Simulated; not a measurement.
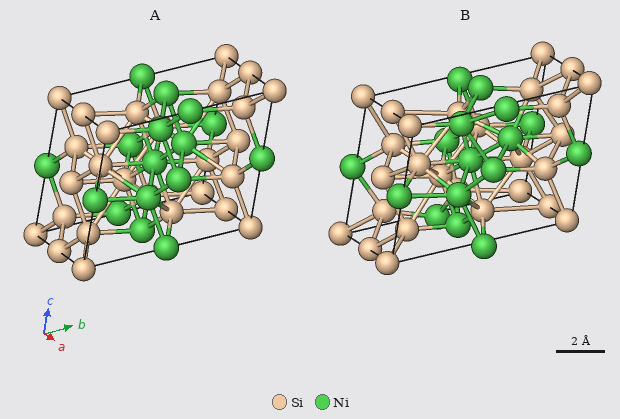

Two geometries of a crystal of Si2Ni (a generated structure, set up in P1) (coarse preliminary run), drawn at one scale. One is the start of a relaxation, the other its converged end. The picture is a ball-and-stick view of the cell of the calculation, reduced to other axes, seen slightly off an axis. Lengths and directions refer to the drawn axes.

These are results of DFT PBEsol, scalar-relativistic, plane waves, PAW, not measurements. Set-up: plane-wave cutoff 420 eV; k-point mesh 2 × 2 × 2; occupations gaussian; smearing width 0.1 eV; mesh shifted by (0.5, 0.5, 0.5); no spin polarisation; cell and atoms relaxed; force threshold 0.04 eV/Å; at most 50 steps.

**Which of the two is the end point?**

Structure B is the relaxed one. Case: Ni and Si exchanged on 3 pairs of sites drawn at random in a supercell of the crystal. The largest move relative to the cell is that of a Ni atom, 0.52 Å roughly along [1 −2 1]. By element the largest moves are Ni 0.52 Å, Si 0.48 Å. The drawn cell changes as follows: a 7.625 → 7.434 Å (−2.5 %), b 7.625 → 8.075 Å (+5.9 %), c 7.625 → 7.693 Å (+0.9 %), α 60.0° → 62.5°, β 60.0° → 58.3°, γ 60.0° → 61.8°; the volume changes by +5.9 %. Some distances before and after: Si–Si 2.684 → 3.548 Å, Si–Si 2.701 → 3.389 Å, Si–Si 2.388 → 2.970 Å, Si–Si 2.722 → 3.259 Å. Among the angles between lasting bonds that change: Ni–Si–Ni 108.0° → 134.1°, Ni–Si–Ni 89.5° → 108.0°, Si–Si–Si 110.2° → 91.7°. The space group stays P1 (No. 1). Over 12 accepted moves (14 points after the start) the energy falls by 4.562 eV per cell of the calculation. Largest force component: 2.2 eV/Å at the start, 0.017 eV/Å at the end. The pressure goes from 6.93 to −0.02 GPa. At 2 points the geometry stayed and the basis and grid were re-selected for the new cell (energy shift of 30.3 meV per cell of the calculation at most each time). The run took 2.4 min on 4 threads of Intel(R) Xeon(R) Platinum 8259CL CPU @ 2.50GHz (Skylake/Cascade Lake), with other jobs on the host, peak memory 1.1 GiB.

Limits of the set-up: the k-point mesh may be coarse for a cell with partly filled bands; an element that often carries a moment was run without spin polarisation.
